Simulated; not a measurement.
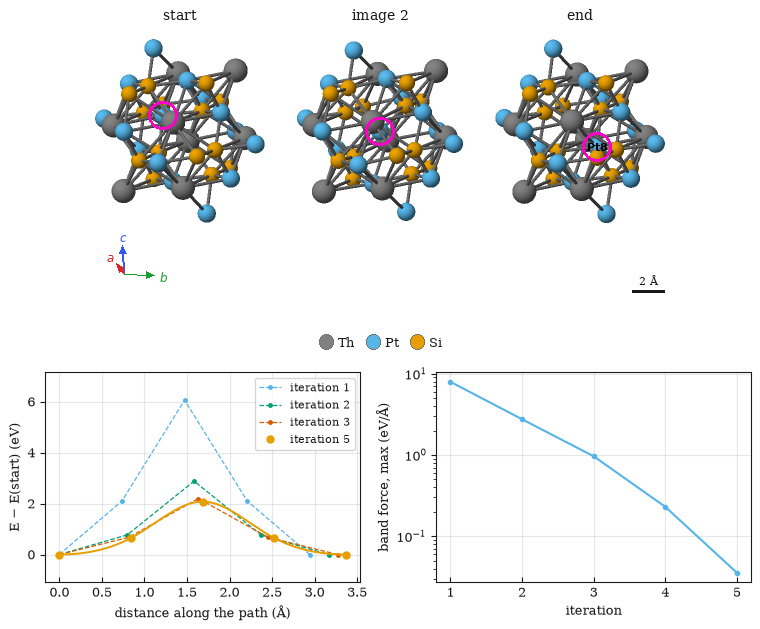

A search for the minimum-energy path of a defect cell of composition Th$_{4}$Si$_{8}$Pt$_{7}$ (19 atoms in the cell) by the nudged elastic band. Images are numbered from 0 (start) to 4 (end). The plot follows the band through its iterations. The picture is a ball-and-stick view of the atoms within 5.7 Å of the middle of the path, seen from a free direction. The moving atom is ringed, with any periodic copies. Bonds to atoms that aren't drawn are left out.

Theory: DFT PBE, scalar-relativistic, plane waves, PAW. Set-up: plane-wave cutoff 420 eV; k-point mesh 4 × 4 × 4; Gaussian smearing 0.05 eV; 3 movable images; climbing image.

### How did the profile develop, and is the result final?

The run is converged, with reservations. The band converged in 5 iterations. The largest component of the band force went from 7.9 to 0.035 eV/Å. The climbing image converged on the top of the path. Its curvatures weren't checked. The first iteration put the highest image at 6.06 eV. The barrier is about 2.08 eV in both directions, with image 2 at the top; the ends have the same energy.

Limits of the set-up: the periodic images lie only 5.8 Å apart, so the values are limited by the cell's size.

The run behind this (19 atoms in its input) took 16 min of wall time on 8 threads of AMD EPYC 7R43 (Zen 3). Launch command: `dft run input.yaml --threads 8 --pin off --max-ram 12288MiB --backend cpu --events-out ev --progress --plain --runs-dir out`. The host was shared, so the time is rough. The program was a development build.
